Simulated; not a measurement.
Run report: NaGdS2, density-of-states calculation

System: NaGdS2 (4 atoms in the cell).
Method: DFT PBE, scalar-relativistic, plane waves, PAW, no spin polarisation.

It belongs to a series of runs on one base structure; here: no spin, no U: the state that is screened. Figures and captions count atoms from 1; the log counts them from 0 in places.

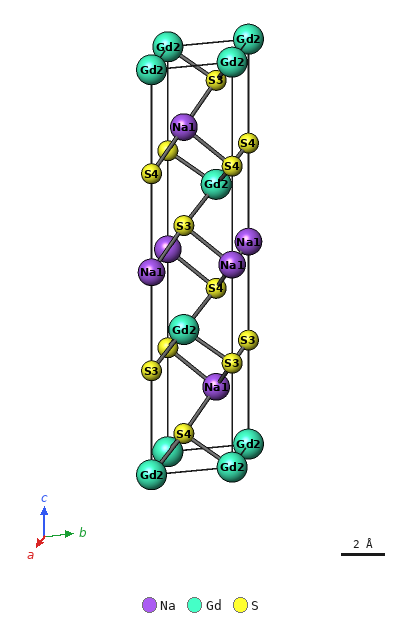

The input geometry (ball-and-stick view of the cell 3 times as large as that of the calculation, set on its symmetry axes, seen slightly off an axis; atoms are numbered from 1 in the order of the input). Near neighbours in the crystal (not all of them lie inside the picture): Na has 6 S at 2.93 Å; Gd has 6 S at 2.77 Å; S has 3 Gd at 2.77 Å and 3 Na at 2.93 Å.

Input
```yaml
crystal:
  lattice:
    - [2.0096141136, 1.1602512495, 6.6206699522]
    - [-2.0096141136, 1.1602512495, 6.6206699522]
    - [0.0, -2.3205024989, 6.6206699522]
  atoms:
    - { symbol: Na, position: [0.5, 0.5, 0.5] }
    - { symbol: Gd, position: [0.0, 0.0, 0.0] }
    - { symbol: S, position: [0.2567599359, 0.2567599359, 0.2567599359] }
    - { symbol: S, position: [0.7432400641, 0.7432400641, 0.7432400641] }
basis:
  ecutwfc: 420
  ecutrho_ratio: 4
kpoints:
  mp_grid: { grid: [4, 4, 4] }
hamiltonian:
  xc: pbe
scf:
  occupations: { method: gaussian, width: 0.05 }
  n_extra_bands: 21
output:
  forces: true
  stress: true
  eigenvalues: true
  populations: true
  hubbard: { sites: [{ species: Gd, l: f }] }
  dos: { projected: true, de: 0.02 }
  write_density: true
  write_potential: true
  elf: true
  volumetric_format: npy
```

Command:
```bash
dft run input.yaml --threads 4 --pin off --max-ram 6144MiB --backend cpu --events-out ev --progress --plain --runs-dir out
```

Output
```
basis.fft_grid_basis auto: the FFT boxes are laid along the combinations [[1, -1, 0], [0, 1, 0], [0, -1, 1]] of the cell's own vectors, 4.019, 7.016 and 4.019 Å long. The dense box has 27×48×27 points. Along the cell's own vectors, as sized, it would have 48×48×48, 3.16 times as many. Of the 12 symmetry operations that the crystal satisfies within crystal.symmetry.tolerance (time reversal apart; of a slab, those that keep its plane) the dense box along the cell's own vectors carries 12, and the one as laid loses 8 of those. basis.fft_grid_basis: typed keeps the cell's own vectors: state it where this run's energies or levels are differenced outside the engine with another run's, or held beside a run that keeps those vectors. Those combinations have planes normal to reciprocal vector 3, as the cell's own vectors have. Each planar average written beside output.write_density, output.write_potential has a row for each plane of the box: 27. The volumetric files lie along those combinations, not along the cell's own vectors: a cube or XSF file states them, and fields.json those of NumPy files.
Gd: projections on atomic orbitals take those of the free atom [Kr 4d10] 4f7 5s2 5p6 5d1 6s2, of charge +0.00 (hamiltonian.pseudopotentials.projection_atoms); the dataset's partial waves leave at most 2.5e-4 of an orbital's norm unspanned inside its sphere
scf.n_extra_bands = 21 over 20 filled bands (N_el = 39.0): the run solves 41 bands
Engine: dft, x86_64-unknown-linux-gnu
Pseudopotentials: kind: paw
Pseudopotential: Na, paw, valence charge 9, recommended cutoff 420 eV (normal), Na.paw
Pseudopotential: Gd, paw, valence charge 18, recommended cutoff 420 eV (normal), Gd.paw
Pseudopotential: S, paw, valence charge 6, recommended cutoff 420 eV (normal), S.paw
Functional definition: PBE
  parameter kappa = 0.804
  parameter beta = 0.06672455060314922
  exchange = pbe_x(kappa = kappa, mu = beta*pi^2/3)
  correlation = pbe_c(beta = beta)
Crystal: 4 atoms, lattice volume = 92.623 Å³
Basis set: ecut = 420 eV, 1799 PW (Γ), FFT grids on a1−a2, a2, −a2+a3, exchange–correlation on 54×96×54 points (8 copies of the dense FFT grid, shifted against one another)
Bands: 41, of which v1, the nominal top of the filled ones, is band 20 counted from 1 (19 counted from 0)
Symmetry: 12 space group operations
Space group: R-3m (ITA 166), of the structure as read, at distance tolerance 4.5e-5 Å
k-points: 13 of 64
Non-local potential: Na, projectors of the file, l = 0: 3, l = 1: 2, l = 2: 1
Non-local potential: Gd, projectors of the file, l = 0: 3, l = 1: 2, l = 2: 2, l = 3: 3
Non-local potential: S, projectors of the file, l = 0: 2, l = 1: 2, l = 2: 2
PAW form: soft (Blöchl's): semilocal exchange-correlation on the pseudo side does not see the compensation charge
PAW one-centre angular grid: Na, 110 points (default); XC on 64 Gauss nodes
PAW one-centre angular grid: Gd, 590 points (default); XC on 64 Gauss nodes
PAW one-centre angular grid: S, 110 points (default); XC on 64 Gauss nodes
Initial density: superposition of atomic densities (neutral atoms: chi_scale 0, normalization atom), corrected by the library's trained network
Initial wavefunctions: pseudopotential atomic-orbital guess
Functional: x = pbe(κ = 0.804, μ = 0.2195149727645171), c = pbe(β = 0.06672455060314922)
SCF iter   1: F=—  HF=-12622.172257 eV  |F-HF|=—  |Δ(HF+E_count)|=         —  Δρ=8.67e-3  dr2=5.81e-2  ethr=1.77e-3  ⟨swp⟩=6.1  Hψ=2479  notcnv=0  defer=56
preconditioner: auto → LDOS  [metal: Δε(μ)=0.018 eV  Ē_g=14.148 eV  σ=0.050 eV  W_gap=0.20  n_scr=22 (ndim 8)  ℏωp=20.8 eV  f_vac=0.014  D(μ)=67.26/eV (n_scr^D=2400)  β→1.0]
SCF iter   2: F=—  HF=-12622.244591 eV  |F-HF|=—  |Δ(HF+E_count)|=   7.23e-2  Δρ=4.92e-2  dr2=6.46e-1  ethr=1.49e-4  ⟨swp⟩=2.0  Hψ=679  notcnv=0  defer=131
SCF iter   3: F=—  HF=-12623.915320 eV  |F-HF|=—  |Δ(HF+E_count)|=    1.67e0  Δρ=1.33e-1  dr2=4.79e0  ethr=1.49e-4  ⟨swp⟩=2.4  Hψ=730  notcnv=0  defer=131  recentre
SCF iter   4: F=—  HF=-12622.246926 eV  |F-HF|=—  |Δ(HF+E_count)|=    1.67e0  Δρ=4.74e-2  dr2=5.93e-1  ethr=1.49e-4  ⟨swp⟩=2.2  Hψ=992  notcnv=0  defer=119
SCF iter   5: F=—  HF=-12622.211333 eV  |F-HF|=—  |Δ(HF+E_count)|=   3.56e-2  Δρ=1.43e-2  dr2=3.57e-2  ethr=1.49e-4  ⟨swp⟩=1.8  Hψ=387  notcnv=0  defer=119
SCF iter   6: F=—  HF=-12622.234071 eV  |F-HF|=—  |Δ(HF+E_count)|=   2.27e-2  Δρ=1.69e-2  dr2=6.88e-2  ethr=9.16e-5  ⟨swp⟩=1.8  Hψ=379  notcnv=0  defer=119
SCF iter   7: F=—  HF=-12622.275897 eV  |F-HF|=—  |Δ(HF+E_count)|=   4.18e-2  Δρ=1.31e-2  dr2=3.61e-2  ethr=9.16e-5  ⟨swp⟩=1.8  Hψ=375  notcnv=0  defer=119
SCF iter   8: F=—  HF=-12622.264113 eV  |F-HF|=—  |Δ(HF+E_count)|=   1.18e-2  Δρ=3.56e-2  dr2=3.35e-1  ethr=9.16e-5  ⟨swp⟩=1.9  Hψ=378  notcnv=0  defer=119  recentre
SCF iter   9: F=—  HF=-12622.256278 eV  |F-HF|=—  |Δ(HF+E_count)|=   7.83e-3  Δρ=1.89e-2  dr2=8.91e-2  ethr=9.16e-5  ⟨swp⟩=1.8  Hψ=478  notcnv=0  defer=119
SCF iter  10: F=—  HF=-12622.289885 eV  |F-HF|=—  |Δ(HF+E_count)|=   3.36e-2  Δρ=3.05e-2  dr2=2.50e-1  ethr=9.16e-5  ⟨swp⟩=1.8  Hψ=525  notcnv=0  defer=124  recentre
SCF iter  11: F=—  HF=-12622.275928 eV  |F-HF|=—  |Δ(HF+E_count)|=   1.40e-2  Δρ=8.75e-3  dr2=1.52e-2  ethr=9.16e-5  ⟨swp⟩=2.1  Hψ=462  notcnv=0  defer=130
SCF iter  12: F=—  HF=-12622.294799 eV  |F-HF|=—  |Δ(HF+E_count)|=   1.89e-2  Δρ=1.10e-2  dr2=2.63e-2  ethr=3.89e-5  ⟨swp⟩=2.0  Hψ=385  notcnv=0  defer=130
SCF iter  13: F=—  HF=-12622.311557 eV  |F-HF|=—  |Δ(HF+E_count)|=   1.68e-2  Δρ=3.48e-3  dr2=1.80e-3  ethr=3.89e-5  ⟨swp⟩=2.0  Hψ=398  notcnv=0  defer=130
SCF iter  14: F=—  HF=-12622.302541 eV  |F-HF|=—  |Δ(HF+E_count)|=   9.02e-3  Δρ=5.75e-3  dr2=4.08e-3  ethr=4.62e-6  ⟨swp⟩=2.0  Hψ=653  notcnv=0  defer=134  recentre
SCF iter  15: F=—  HF=-12622.314968 eV  |F-HF|=—  |Δ(HF+E_count)|=   1.24e-2  Δρ=2.08e-3  dr2=6.78e-4  ethr=4.62e-6  ⟨swp⟩=2.0  Hψ=768  notcnv=0  defer=154
SCF iter  16: F=—  HF=-12622.316130 eV  |F-HF|=—  |Δ(HF+E_count)|=   1.16e-3  Δρ=1.45e-3  dr2=6.76e-4  ethr=1.74e-6  ⟨swp⟩=1.0  Hψ=429  notcnv=0  defer=158
SCF iter  17: F=—  HF=-12622.316331 eV  |F-HF|=—  |Δ(HF+E_count)|=   2.02e-4  Δρ=1.29e-3  dr2=7.88e-4  ethr=1.73e-6  ⟨swp⟩=1.0  Hψ=367  notcnv=0  defer=158
SCF iter  18: F=—  HF=-12622.316609 eV  |F-HF|=—  |Δ(HF+E_count)|=   2.78e-4  Δρ=6.68e-4  dr2=2.74e-4  ethr=1.73e-6  ⟨swp⟩=1.0  Hψ=367  notcnv=0  defer=158
SCF iter  19: F=—  HF=-12622.316511 eV  |F-HF|=—  |Δ(HF+E_count)|=   9.86e-5  Δρ=6.54e-4  dr2=1.12e-4  ethr=7.03e-7  ⟨swp⟩=1.1  Hψ=368  notcnv=0  defer=158
SCF iter  20: F=—  HF=-12622.316598 eV  |F-HF|=—  |Δ(HF+E_count)|=   8.72e-5  Δρ=5.76e-4  dr2=1.13e-4  ethr=2.87e-7  ⟨swp⟩=1.7  Hψ=393  notcnv=0  defer=158
SCF iter  21: F=—  HF=-12622.316574 eV  |F-HF|=—  |Δ(HF+E_count)|=   2.34e-5  Δρ=2.16e-4  dr2=3.47e-5  ethr=2.87e-7  ⟨swp⟩=1.0  Hψ=367  notcnv=0  defer=158
SCF iter  22: F=—  HF=-12622.316607 eV  |F-HF|=—  |Δ(HF+E_count)|=   3.23e-5  Δρ=1.06e-4  dr2=8.62e-6  ethr=8.90e-8  ⟨swp⟩=1.0  Hψ=367  notcnv=0  defer=158
SCF iter  23: F=—  HF=-12622.316607 eV  |F-HF|=—  |Δ(HF+E_count)|=   3.90e-9  Δρ=3.45e-5  dr2=5.74e-7  ethr=2.21e-8  ⟨swp⟩=1.0  Hψ=367  notcnv=0  defer=158
SCF iter  24: F=—  HF=-12622.316607 eV  |F-HF|=—  |Δ(HF+E_count)|=   6.18e-8  Δρ=1.50e-5  dr2=2.74e-7  ethr=1.47e-9  ⟨swp⟩=2.1  Hψ=539  notcnv=0  defer=158
SCF iter  25: F=-12622.316607 eV  HF=-12622.316607 eV  |F-HF|=1.04e-8  |Δ(HF+E_count)|=   2.08e-8  Δρ=4.68e-6  dr2=6.22e-9  ethr=2.56e-10  ⟨swp⟩=13.4  Hψ=3670  notcnv=0
SCF 1 converged in 25 iterations: F = -12622.316607 eV  dr2 = 6.22e-9
  greatest PAW one-centre occupation: 0.999 electrons in one spin orbital (limit 2), on the Na atom at site 0 (counted from 0), in its partial waves of l = 0
```

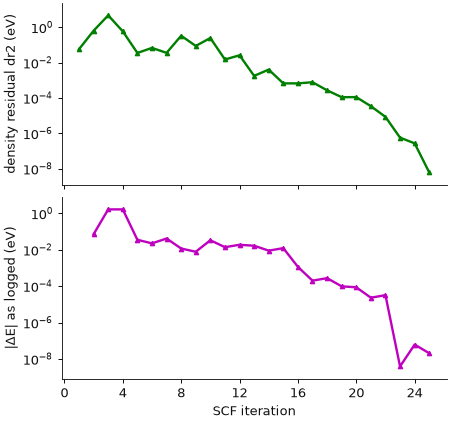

Convergence of the self-consistent field: density residual dr2 and size of the energy change against the SCF iteration. The residual falls unevenly and jumps up by a factor of two or more 5 times on the way down.

```
SCF converged after 25 iterations
Free energy (F): -12622.316607 eV
Harris-Foulkes:  -12622.316607 eV  (|F-HF|=1.04e-8)
Internal energy: -12622.289539 eV  (E = F + TS)
E sigma→0 (E₀):  -12622.303073 eV
Entropy (-TS):   -0.027068 eV (-6.767 meV/atom)
Fermi energy:    7.065486 eV
--- Per-component energies (eV) ---
  E_band       = -243.136069
  E_kinetic    = 737.651881
  E_local      = -4039.707655  (includes V_loc(G=0)·N_el)
  E_nonlocal   = 474.325774
  E_hartree    = 1609.494003
  E_xc         = -466.523429
  E_vxc        = -477.988244  (∫ρ·V_xc dr)
  E_paw        = -7915.249467  (= ΣΔE_a)
  E_vpaw       = -156.406992  (= ΣTr[D̂ρ^β])
  E_aug_tail   = -0.000025  (compensation charges beyond the density's cutoff)
  E_ewald      = -3022.280622
  E_smearing   = -0.027068  (= −TS)
  E_closure    = -0.000000  (closes the sum)
  Σ components = -12622.316607   (vs F -12622.316607, Δ=0.00e0)
--- Forces (eV/Å), atoms counted from 1 ---
  atom   1  Na    -0.00000000     0.00000000     0.00000000
  atom   2  Gd    -0.00000000     0.00000000     0.00000000
  atom   3  S     -0.00000000     0.00000000     0.20564822
  atom   4  S      0.00000000    -0.00000000    -0.20564822
  max |Σ_I F_I| component: 2.78e-17 eV/Å
--- Stress (GPa, compression-positive) ---
       -0.033571       0.000000      -0.000000
        0.000000      -0.033571      -0.000000
       -0.000000      -0.000000      -0.453202
  P = ⅓ Tr σ = -0.1734 GPa (-1.734 kbar)
--- Band table (eV; the first three rows and the last of 13) ---
  k-point 0: bands = ["-44.1746", "-34.7343", "-16.0959", "-16.0899", "-16.0899", "-12.8166", "-12.6160", "-12.6160", "-5.1581", "-4.1915", "3.1742", "4.7897", "4.7897", "5.7395", "5.8307", "5.8307", "6.9191", "6.9274", "6.9274", "7.2164", "7.5744", "7.5744", "7.6156", "10.4066", "10.5094", "10.5094", "10.9693", "12.0466", "12.7509", "12.7509", "15.5101", "15.5101", "15.7092", "17.4905", "18.2606", "18.2606", "18.5555", "19.6494", "19.6494", "20.9330", "21.7520"]
  k-point 1: bands = ["-44.1744", "-34.7273", "-16.0978", "-16.0938", "-16.0917", "-12.8062", "-12.7599", "-12.6510", "-4.7548", "-4.3112", "3.7457", "4.4473", "4.5642", "4.8697", "5.6259", "5.7207", "6.8840", "6.9371", "6.9566", "7.1381", "7.2538", "7.3337", "7.3712", "9.9892", "11.3070", "11.6026", "11.9790", "12.8760", "12.9269", "13.5905", "15.0863", "15.4925", "16.7638", "17.0879", "17.2310", "17.8428", "18.9781", "19.3218", "19.8522", "21.3784", "21.4224"]
  k-point 2: bands = ["-44.1742", "-34.7203", "-16.1056", "-16.0934", "-16.0917", "-12.9778", "-12.7076", "-12.6856", "-4.6182", "-4.1304", "3.4473", "4.3666", "4.5302", "4.8350", "5.2599", "5.5243", "6.8455", "6.9593", "6.9788", "7.0392", "7.1807", "7.2681", "7.2992", "9.5764", "12.4000", "12.7055", "12.8051", "13.4397", "13.4659", "13.5498", "14.3745", "15.5095", "15.7614", "16.9361", "17.5187", "18.5009", "19.6160", "19.7672", "21.0335", "21.2550", "21.5283"]
  k-point 12: bands = ["-44.1746", "-34.7343", "-16.0955", "-16.0899", "-16.0899", "-12.8193", "-12.6161", "-12.6161", "-5.0006", "-4.3894", "4.0394", "4.6112", "4.8527", "4.8527", "5.7546", "5.7546", "6.9191", "6.9270", "6.9270", "7.1697", "7.4007", "7.5312", "7.5312", "10.4999", "10.5730", "10.5730", "12.1158", "12.7695", "12.8232", "12.8232", "13.3931", "15.6783", "15.6783", "17.9355", "17.9355", "18.6812", "18.9980", "18.9980", "20.1076", "20.9038", "21.7654"]
--- Löwdin populations: 4 sites ---
  site symbol       q [e]
     0     Na      8.3285
     1     Gd     17.5550
     2      S      6.5130
     3      S      6.5130
  spilling = 0.002323 (of n_electrons = 39.000000)
--- Occupation matrices: 1 shell (Löwdin-built; ε = 2.00e-2, provisional) ---
  Gd1 f_4F: site group D3d (-3m)
  Gd1 f_4F -      Tr n = 3.7416  λ = 0.009 0.214 0.328 0.328 0.954 0.954 0.954  [z3 0.75 (A2u 0.96) A2u(1.00) | y(3x2-y2) 0.75 (T1u 0.96) A2u(1.00) | 2× z(x2-y2) 0.46 (T1u 0.98) Eu(1.00) | 3× x(x2-3y2) 0.33 (T2u 0.99) Eu(0.67)]
  Tr n, λ and their labels are of the run-group-symmetrised matrices; stabiliser: 24 of 24 elements of G0×{1,Θ} (closed), max defect 3.4e-15 at τ = 4.2e-3
```

File populations.tsv
```
# site	symbol	l	j	q
# orbitals = lowdin
# n_electrons = 39.000000
# spilling = 0.002323
# projection_atom_Gd: [Kr 4d10] 4f7 5s2 5p6 5d1 6s2
0	Na	0_2S	-	1.992676
0	Na	0_3S	-	0.337520
0	Na	1_2P	-	5.998266
1	Gd	0_5S	-	1.979736
1	Gd	0_6S	-	0.426486
1	Gd	1_5P	-	5.984970
1	Gd	2_5D	-	1.680527
1	Gd	3_4F	-	7.483287
2	S	0_3S	-	1.705155
2	S	1_3P	-	4.807809
3	S	0_3S	-	1.705155
3	S	1_3P	-	4.807809
```

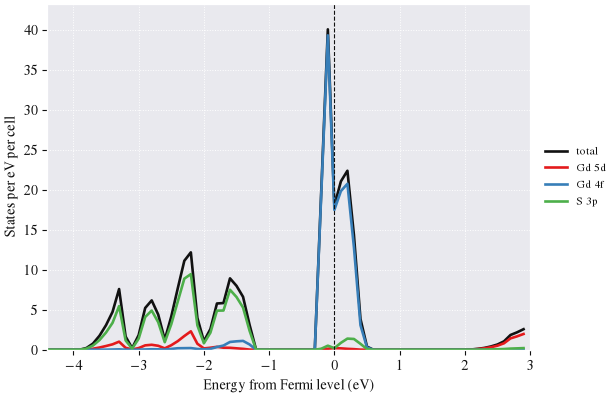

Density of states (projected on Löwdin-orthogonalised atomic shells), with energies from the Fermi level. There are states at the Fermi level: a metal at this level of theory.

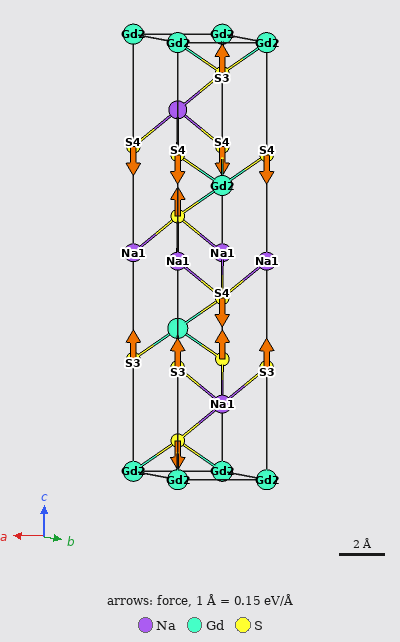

Forces on the atoms as orange arrows (ball-and-stick view of the cell 3 times as large as that of the calculation, set on its symmetry axes, seen at an oblique angle; atoms are numbered from 1 in the order of the input). The largest act on S3, S4 (0.21 eV/Å). The geometry is not a stationary point of this energy.

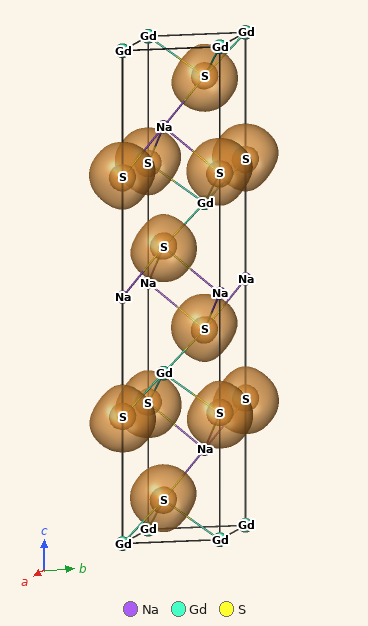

Isosurface of the ELF at 0.7 (orange), seen slightly off an axis. Only the valence region is drawn (cores and ρ < 0.01 e/Å³ removed). Sticks mark near contacts. The outline is the cell set on symmetry axes. Profiles from the grid: Gd–S (2.77 Å): the ELF is about 0.25 at the midpoint (no shared pair; the contact is polar). Na–S (2.93 Å): the ELF is about 0.45 at the midpoint (a polar contact without a shared pair, in a metal). In a PAW calculation such maps are meaningful between the atoms, not at the nuclei.

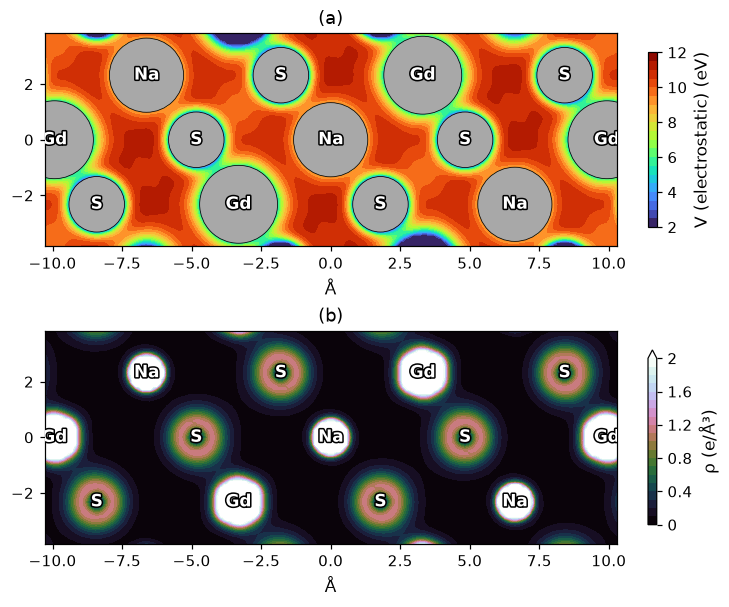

(a) electrostatic potential (local pseudopotential plus Hartree) felt by an electron; (b) valence charge density (pseudo) on the (110) plane of the conventional cell. Grey discs, where drawn, cover atomic cores. The section cuts through Na, Gd and S sites. Gd–S (2.77 Å): the density is about 0.3 e/Å³ at the midpoint. Na–S (2.93 Å): ρ is about 0.13 e/Å³ halfway, with its minimum of 0.07 e/Å³ about 1.2 Å from Na. Away from the nuclei the density in this plane falls to 0.02 e/Å³ at its lowest. Outside the cores the potential energy rises away from the atoms and is highest about 1.9 Å from the nearest atoms; outside the discs it spans about 9 eV, and its zero is arbitrary.

Summary

| quantity | value |
| --- | --- |
| outcome | converged |
| space group (tolerance 0.01 Å) | R-3m (166) |
| electrons treated | 39 |
| free energy | −12622.3166 eV |
| Fermi energy | 7.065 eV |
| gap on the k-point mesh | none (metallic) |
| pressure | −0.17 GPa |
| largest force (length of the vector) | 0.206 eV/Å |
| hardware | 4 threads of Intel Xeon (Sapphire Rapids), 16 GiB of memory available, shared host |
| wall time | 1.4 s (CPU time 4.4 s) |
| peak memory | 0.48 GiB |

Notes

The f shell of Gd is treated without spin polarisation, U or a localised state, so a metallic result may be an artefact of the set-up.
